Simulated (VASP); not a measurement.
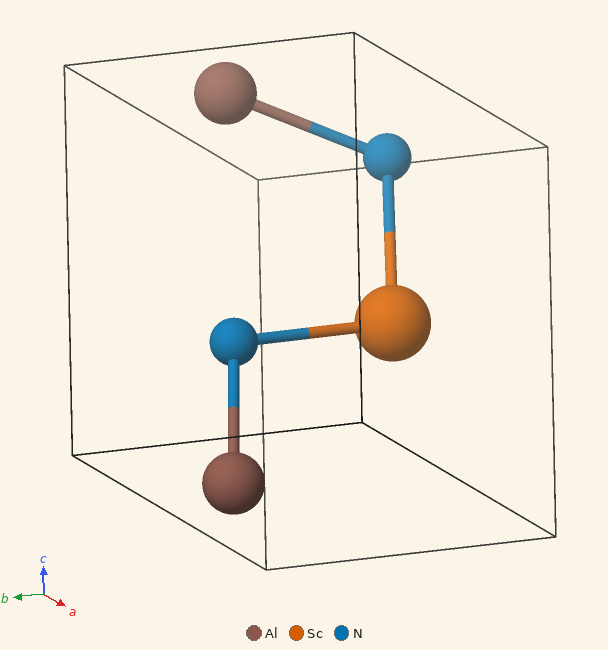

Shown here is a ball-and-stick view of the crystal, taken from a general direction. Lines trace the edges of the unit cell.

ScAlN2, a = 3.37 Å, b = 3.34 Å, c = 5.17 Å, α = 88.97°, β = 89.48°, γ = 118.08°.

The calculation used DFT, PBEsol, plane waves, PAW in VASP, with an energy cutoff of 520 eV, k-point mesh 8×8×4, Fermi-Dirac smearing of 0.02 eV.

Is the electronic structure metallic or gapped?

A semiconductor at this level, with a gap of 2.89 eV, indirect; the smallest direct gap is 3.11 eV.

Give the pressure and its sign.

The computed pressure is -6.5 GPa (stretched: it would shrink). The stress isn't hydrostatic: its largest component is 10.2 GPa in size.

Its origin is a structure type filled with these elements by a generator (whether the compound takes this form wasn't checked). Earlier steps of the study may have refined or changed the cell and positions. It went into a calculation with VASP.

At this level of theory the cell isn't at rest (stretched, at -7 GPa and force components up to 0.7 eV/Å), so its distances can differ from those at equilibrium, the more so the softer the solid.

Run time: the PBEsol single point behind this (4 atoms in its input) took 2.6 min of wall time on one MPI rank of Intel Xeon Platinum 8488C. Launch command: `mpirun -np 1 vasp_std`. The host was shared with other jobs.
